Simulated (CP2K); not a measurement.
TaAgO3: single-point calculation

TaAgO3 (10 atoms in the cell), computed with DFT, PBE, Gaussian and plane waves, basis DZVP-MOLOPT-SR-GTH, GTH potentials (CP2K 2026.2).

The structure was built on a prototype by a generator; it need not be a known phase. The geometry comes from this level: r2SCAN.

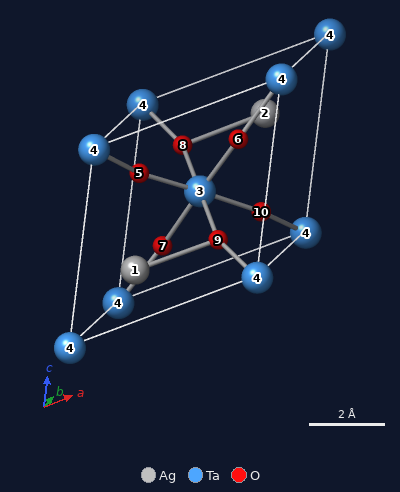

**Figure 1.** The structure (ball-and-stick view of the reduced cell, seen slightly off an axis; atoms are numbered from 1 in the order of the input). Near neighbours in the crystal (not all of them lie inside the picture): Ag has 3 O at 2.44 Å; Ta has 6 O at 1.97 to 2.01 Å; O has 1 Ag at 2.44 Å and 2 Ta at 1.97 to 2.01 Å.

Input file
```
&GLOBAL
 PROJECT run
 RUN_TYPE ENERGY_FORCE
 PRINT_LEVEL LOW
&END GLOBAL
&FORCE_EVAL
 METHOD QS
 STRESS_TENSOR ANALYTICAL
 &DFT
  BASIS_SET_FILE_NAME BASIS_MOLOPT
  POTENTIAL_FILE_NAME GTH_POTENTIALS
  &QS
   EXTRAPOLATION USE_GUESS
  &END QS
  &MGRID
   CUTOFF 500
   REL_CUTOFF 50
  &END MGRID
  &XC
   &XC_FUNCTIONAL PBE
   &END XC_FUNCTIONAL
  &END XC
  &KPOINTS
   SCHEME MONKHORST-PACK 5 5 5
   SYMMETRY F
   FULL_GRID F
  &END KPOINTS
  &SCF
   ADDED_MOS 16
   EPS_SCF 1e-6
   MAX_SCF 80
   &DIAGONALIZATION
   &END DIAGONALIZATION
   &MIXING
    METHOD BROYDEN_MIXING
    ALPHA 0.3
   &END MIXING
   &SMEAR
    METHOD FERMI_DIRAC
    ELECTRONIC_TEMPERATURE [K] 232
   &END SMEAR
   &PRINT
    &ITERATION_INFO
    &END ITERATION_INFO
   &END PRINT
  &END SCF
  &PRINT
   &BAND_STRUCTURE
    FILE_NAME bands.bs
    ADDED_MOS 6
    &KPOINT_SET
     UNITS B_VECTOR
     SPECIAL_POINT 0.00000000 0.00000000 0.00000000
     NPOINTS 0
    &END KPOINT_SET
    &KPOINT_SET
     UNITS B_VECTOR
     SPECIAL_POINT -0.50000000 -0.50000000 -0.50000000
     NPOINTS 0
    &END KPOINT_SET
    &KPOINT_SET
     UNITS B_VECTOR
     SPECIAL_POINT -0.50000000 -0.24715461 -0.75284539
     NPOINTS 0
    &END KPOINT_SET
    &KPOINT_SET
     UNITS B_VECTOR
     SPECIAL_POINT -0.24715461 0.24715461 -0.50000000
     NPOINTS 0
    &END KPOINT_SET
    &KPOINT_SET
     UNITS B_VECTOR
     SPECIAL_POINT 0.00000000 0.00000000 -0.50000000
     NPOINTS 0
    &END KPOINT_SET
    &KPOINT_SET
     UNITS B_VECTOR
     SPECIAL_POINT 0.00000000 0.37357730 -0.37357730
     NPOINTS 0
    &END KPOINT_SET
    &KPOINT_SET
     UNITS B_VECTOR
     SPECIAL_POINT -0.37357730 0.00000000 -0.62642270
     NPOINTS 0
    &END KPOINT_SET
    &KPOINT_SET
     UNITS B_VECTOR
     SPECIAL_POINT -0.50000000 0.00000000 -0.50000000
     NPOINTS 0
    &END KPOINT_SET
    &KPOINT_SET
     UNITS B_VECTOR
     SPECIAL_POINT 0.15625000 0.15625000 -0.37500000
     NPOINTS 0
    &END KPOINT_SET
    &KPOINT_SET
     UNITS B_VECTOR
     SPECIAL_POINT 0.00000000 0.50000000 0.50000000
     NPOINTS 0
    &END KPOINT_SET
    &KPOINT_SET
     UNITS B_VECTOR
     SPECIAL_POINT 0.25000000 0.00000000 0.00000000
     NPOINTS 0
    &END KPOINT_SET
    &KPOINT_SET
     UNITS B_VECTOR
     SPECIAL_POINT 0.00000000 0.25000000 0.00000000
     NPOINTS 0
    &END KPOINT_SET
    &KPOINT_SET
     UNITS B_VECTOR
     SPECIAL_POINT 0.00000000 0.00000000 0.25000000
     NPOINTS 0
    &END KPOINT_SET
    &KPOINT_SET
     UNITS B_VECTOR
     SPECIAL_POINT 0.25000000 0.25000000 0.00000000
     NPOINTS 0
    &END KPOINT_SET
    &KPOINT_SET
     UNITS B_VECTOR
     SPECIAL_POINT 0.25000000 0.00000000 0.25000000
     NPOINTS 0
    &END KPOINT_SET
    &KPOINT_SET
     UNITS B_VECTOR
     SPECIAL_POINT 0.00000000 0.25000000 0.25000000
     NPOINTS 0
    &END KPOINT_SET
    &KPOINT_SET
     UNITS B_VECTOR
     SPECIAL_POINT 0.25000000 0.25000000 0.25000000
     NPOINTS 0
    &END KPOINT_SET
   &END BAND_STRUCTURE
  &END PRINT
 &END DFT
 &SUBSYS
  &CELL
   A 5.58690450 0.00000000 0.00000000
   B 2.85777201 4.80069173 0.00000000
   C 2.85777201 1.62460722 4.51744313
  &END CELL
  &COORD
   SCALED
   Ag 0.74515683 0.74515683 0.74515683
   Ag 0.24515683 0.24515683 0.24515683
   Ta 0.49607944 0.49607944 0.49607944
   Ta 0.99607944 0.99607944 -0.00392056
   O 0.68591958 0.24308475 0.80175941
   O 0.80175941 0.68591958 0.24308475
   O 0.18591958 0.30175941 0.74308475
   O 0.24308475 0.80175941 0.68591958
   O 0.74308475 0.18591958 0.30175941
   O 0.30175941 0.74308475 0.18591958
  &END COORD
  &KIND Ag
   BASIS_SET DZVP-MOLOPT-SR-GTH
   POTENTIAL GTH-PBE
  &END KIND
  &KIND Ta
   BASIS_SET DZVP-MOLOPT-SR-GTH
   POTENTIAL GTH-PBE
  &END KIND
  &KIND O
   BASIS_SET DZVP-MOLOPT-SR-GTH
   POTENTIAL GTH-PBE
  &END KIND
 &END SUBSYS
 &PRINT
  &STRESS_TENSOR
  &END STRESS_TENSOR
  &FORCES
  &END FORCES
 &END PRINT
&END FORCE_EVAL
```

Run on 2 threads of Arm Neoverse V1, 24 GiB of memory available, shared host.

Run as:
```bash
cp2k.psmp -i run.inp
```

Output
```
fk7m3s

 CP2K| version string:                                       CP2K version 2026.2
 CP2K|            -lib tblite libvori libbqb
 CP2K| Input file name                                                   run.inp

 GLOBAL| Force Environment number                                              1
 GLOBAL| Cholesky decomposition library                                ScaLAPACK
 GLOBAL| Direct generalized diagonalization requested                          F
 GLOBAL| Matrix multiplication library                                 ScaLAPACK

 GENERATE|  Preliminary Number of Bonds generated:                             0
 GENERATE|  Achieved consistency in connectivity generation.

 *******************************************************************************
 *******************************************************************************
 **                                                                           **
 **     #####                         ##              ##                      **
 **    ##   ##            ##          ##              ##                      **
 **   ##     ##                       ##            ######                    **
 **   ##     ##  ##   ##  ##   #####  ##  ##   ####   ##    #####    #####    **
 **   ##     ##  ##   ##  ##  ##      ## ##   ##      ##   ##   ##  ##   ##   **
 **   ##  ## ##  ##   ##  ##  ##      ####     ###    ##   ######   ######    **
 **    ##  ###   ##   ##  ##  ##      ## ##      ##   ##   ##       ##        **
 **     #######   #####   ##   #####  ##  ##  ####    ##    #####   ##        **
 **           ##                                                    ##        **
 **                                                                           **
 **                                                ... make the atoms dance   **
 **                                                                           **
 **                      J. Chem. Phys. 152, 194103 (2020)                    **
 **                                                                           **
 *******************************************************************************

 TOTAL NUMBERS AND MAXIMUM NUMBERS

  Total number of            - Atomic kinds:                                   3
                             - Atoms:                                         10
                             - Shell sets:                                    10
                             - Shells:                                        60
                             - Primitive Cartesian functions:                 52
                             - Cartesian basis functions:                    206
                             - Spherical basis functions:                    180

  Maximum angular momentum of- Orbital basis functions:                        3
                             - Local part of the GTH pseudopotential:          2
                             - Non-local part of the GTH pseudopotential:      4

 SCF PARAMETERS         Density guess:                                    ATOMIC
                        --------------------------------------------------------
                        max_scf:                                              80
                        max_scf_history:                                       0
                        max_diis:                                              4
                        --------------------------------------------------------
                        eps_scf:                                        1.00E-06
                        eps_scf_history:                                0.00E+00
                        eps_diis:                                       1.00E-01
                        eps_eigval:                                     1.00E-05
                        --------------------------------------------------------
                        level_shift [a.u.]:                             0.000000
                        added MOs                                        16    0
                        --------------------------------------------------------
                        Mixing method:                            BROYDEN_MIXING
                                                charge density mixing in g-space
                        --------------------------------------------------------
                        Smear method:                                FERMI_DIRAC
                        Electronic temperature [K]:                        232.0
                        Electronic temperature [a.u.]:                  7.35E-04
                        Accuracy threshold:                             1.00E-10
                        --------------------------------------------------------
                        No outer SCF

 Extrapolation method: initial_guess

 Number of electrons:                                                         84
 Number of occupied orbitals:                                                 42
 Number of molecular orbitals:                                                58

 Number of orbital functions:                                                180
 Number of independent orbital functions:                                    180

 SCF WAVEFUNCTION OPTIMIZATION

  ------------------------------------------------------------------------------
     1 NoMix/Diag. 0.30E+00    3.4     2.02930334      -287.4782557611 -2.87E+02
     2 Broy./Diag. 0.30E+00    4.7     0.31219936      -279.4777118275  8.00E+00
     3 Broy./Diag. 0.30E+00    4.7     0.05285910      -287.0078172159 -7.53E+00
     4 Broy./Diag. 0.30E+00    4.6     0.01967059      -287.2870103691 -2.79E-01
     5 Broy./Diag. 0.30E+00    4.7     0.01260448      -286.7297784401  5.57E-01
     6 Broy./Diag. 0.30E+00    4.8     0.00450932      -287.0330342664 -3.03E-01
     7 Broy./Diag. 0.30E+00    4.7     0.00050055      -287.0616231511 -2.86E-02
     8 Broy./Diag. 0.30E+00    4.7     0.00027134      -287.0642584723 -2.64E-03
     9 Broy./Diag. 0.30E+00    4.7     0.00003956      -287.0639176060  3.41E-04
    10 Broy./Diag. 0.30E+00    4.7     0.00002162      -287.0637842412  1.33E-04
    11 Broy./Diag. 0.30E+00    4.7     0.00000455      -287.0636488809  1.35E-04
    12 Broy./Diag. 0.30E+00    4.7     0.00000123      -287.0636360177  1.29E-05
    13 Broy./Diag. 0.30E+00    4.7     0.00000093      -287.0636362581 -2.40E-07

  *** SCF run converged in    13 steps ***

  Electronic density on regular grids:        -83.9999999921        0.0000000079
  Core density on regular grids:               83.9999999931       -0.0000000069
  Total charge density on r-space grids:        0.0000000010
  Total charge density g-space grids:           0.0000000010

  Overlap energy of the core charge distribution:               0.00000011075720
  Self energy of the core charge distribution:               -542.28387522760909
  Core Hamiltonian energy:                                    149.47513269557797
  Hartree energy:                                             152.29250568072754
  Exchange-correlation energy:                                -46.54739951754582
  Electronic entropic energy:                                  -0.00000000000082
  Fermi energy:                                                 0.26600959243894

  Total energy:                                              -287.06363625809297
  Total energy (extrapolated to T->0):                       -287.06363625809257

 KPOINTS| Band Structure Calculation
 KPOINTS| Number of k-point sets                                              17
 KPOINTS| Number of added MOs/bands                                            6
 KPOINTS| Number of k-points in set    1                                       1
 KPOINTS| In units of b-vector [2pi/Bohr]
 KPOINTS| Special point     1 not specifi     0.000000     0.000000     0.000000
 KPOINTS| Time for k-point line                                            0.025
 KPOINTS| Number of k-points in set    2                                       1
 KPOINTS| In units of b-vector [2pi/Bohr]
 KPOINTS| Special point     1 not specifi    -0.500000    -0.500000    -0.500000
 KPOINTS| Time for k-point line                                            0.026
 KPOINTS| Number of k-points in set    3                                       1
 KPOINTS| In units of b-vector [2pi/Bohr]
 KPOINTS| Special point     1 not specifi    -0.500000    -0.247155    -0.752845
 KPOINTS| Time for k-point line                                            0.025
 KPOINTS| Number of k-points in set    4                                       1
 KPOINTS| In units of b-vector [2pi/Bohr]
 KPOINTS| Special point     1 not specifi    -0.247155     0.247155    -0.500000
 KPOINTS| Time for k-point line                                            0.026
 KPOINTS| Number of k-points in set    5                                       1
 KPOINTS| In units of b-vector [2pi/Bohr]
 KPOINTS| Special point     1 not specifi     0.000000     0.000000    -0.500000
 KPOINTS| Time for k-point line                                            0.026
 KPOINTS| Number of k-points in set    6                                       1
 KPOINTS| In units of b-vector [2pi/Bohr]
 KPOINTS| Special point     1 not specifi     0.000000     0.373577    -0.373577
 KPOINTS| Time for k-point line                                            0.026
 KPOINTS| Number of k-points in set    7                                       1
 KPOINTS| In units of b-vector [2pi/Bohr]
 KPOINTS| Special point     1 not specifi    -0.373577     0.000000    -0.626423
 KPOINTS| Time for k-point line                                            0.025
 KPOINTS| Number of k-points in set    8                                       1
 KPOINTS| In units of b-vector [2pi/Bohr]
 KPOINTS| Special point     1 not specifi    -0.500000     0.000000    -0.500000
 KPOINTS| Time for k-point line                                            0.026
 KPOINTS| Number of k-points in set    9                                       1
 KPOINTS| In units of b-vector [2pi/Bohr]
 KPOINTS| Special point     1 not specifi     0.156250     0.156250    -0.375000
 KPOINTS| Time for k-point line                                            0.026
 KPOINTS| Number of k-points in set   10                                       1
 KPOINTS| In units of b-vector [2pi/Bohr]
 KPOINTS| Special point     1 not specifi     0.000000     0.500000     0.500000
 KPOINTS| Time for k-point line                                            0.026
 KPOINTS| Number of k-points in set   11                                       1
 KPOINTS| In units of b-vector [2pi/Bohr]
 KPOINTS| Special point     1 not specifi     0.250000     0.000000     0.000000
 KPOINTS| Time for k-point line                                            0.026
 KPOINTS| Number of k-points in set   12                                       1
 KPOINTS| In units of b-vector [2pi/Bohr]
 KPOINTS| Special point     1 not specifi     0.000000     0.250000     0.000000
 KPOINTS| Time for k-point line                                            0.026
 KPOINTS| Number of k-points in set   13                                       1
 KPOINTS| In units of b-vector [2pi/Bohr]
 KPOINTS| Special point     1 not specifi     0.000000     0.000000     0.250000
 KPOINTS| Time for k-point line                                            0.026
 KPOINTS| Number of k-points in set   14                                       1
 KPOINTS| In units of b-vector [2pi/Bohr]
 KPOINTS| Special point     1 not specifi     0.250000     0.250000     0.000000
 KPOINTS| Time for k-point line                                            0.026
 KPOINTS| Number of k-points in set   15                                       1
 KPOINTS| In units of b-vector [2pi/Bohr]
 KPOINTS| Special point     1 not specifi     0.250000     0.000000     0.250000
 KPOINTS| Time for k-point line                                            0.026
 KPOINTS| Number of k-points in set   16                                       1
 KPOINTS| In units of b-vector [2pi/Bohr]
 KPOINTS| Special point     1 not specifi     0.000000     0.250000     0.250000
 KPOINTS| Time for k-point line                                            0.026
 KPOINTS| Number of k-points in set   17                                       1
 KPOINTS| In units of b-vector [2pi/Bohr]
 KPOINTS| Special point     1 not specifi     0.250000     0.250000     0.250000
 KPOINTS| Time for k-point line                                            0.026

 ENERGY| Total FORCE_EVAL ( QS ) energy [hartree]           -287.063634778415064

 FORCES| Atomic forces [hartree/bohr]
 FORCES|   Atom     x               y               z               |f|
 FORCES|      1 -1.49547936E-04 -8.49771747E-05 -5.97739782E-05   1.82095123E-04
 FORCES|      2 -1.59370303E-04 -9.06197996E-05 -6.37377792E-05   1.94096229E-04
 FORCES|      3  1.98078563E-04  1.12619248E-04  7.91552749E-05   2.41213121E-04
 FORCES|      4  1.96898743E-04  1.11952895E-04  7.87102867E-05   2.39787145E-04
 FORCES|      5  5.75204095E-04 -1.04530278E-04 -6.17340616E-04   8.50232772E-04
 FORCES|      6 -2.35374240E-04  8.09453582E-04  1.10597581E-04   8.50204657E-04
 FORCES|      7 -1.02999290E-04 -6.21730513E-04  4.03517852E-04   7.48321015E-04
 FORCES|      8  2.04406671E-04 -3.95592186E-04  7.24272550E-04   8.50203500E-04
 FORCES|      9  9.28131188E-05 -1.75083057E-04 -7.21581831E-04   7.48297194E-04
 FORCES|     10 -5.86905017E-04  4.57385015E-04  7.94529077E-05   7.48312312E-04
 FORCES| Sum     3.32044056E-05  1.88777320E-05  1.32722488E-05
 FORCES| Total atomic force                                       4.04357998E-05

 STRESS| Analytical stress tensor [bar]
 STRESS|                        x                   y                   z
 STRESS|      x        2.56958259024E+04   4.60439039460E+02   3.23803177908E+02
 STRESS|      y        4.60439039460E+02   2.51473731274E+04   1.84170147371E+02
 STRESS|      z        3.23803177908E+02   1.84170147371E+02   2.50149191853E+04
 STRESS| 1/3 Trace                                             2.52860394050E+04
 STRESS| Determinant                                           1.61554469803E+13

 STRESS| Eigenvectors and eigenvalues of the analytical stress tensor [bar]
 STRESS|                        1                   2                   3
 STRESS| Eigenvalues   2.48854267366E+04   2.48857351255E+04   2.60869563531E+04
 STRESS|      x          -0.062261865188     -0.567215247098      0.821212715198
 STRESS|      y          -0.498485922641      0.730505294570      0.466769535783
 STRESS|      z           0.864659033997      0.380301036109      0.328231437955
```

Summary

```tsv
quantity	value
outcome	converged
space group (tolerance 0.01 Å)	R3c (161)
electrons treated	84
free energy	−7811.3994 eV
band gap	1.94 eV
pressure	2.53 GPa
largest force (length of the vector)	0.044 eV/Å
wall time	74 s (CPU time 2.1 min)
peak memory	0.78 GiB
```

Remarks

Spin–orbit coupling is left out, which matters for Ta.
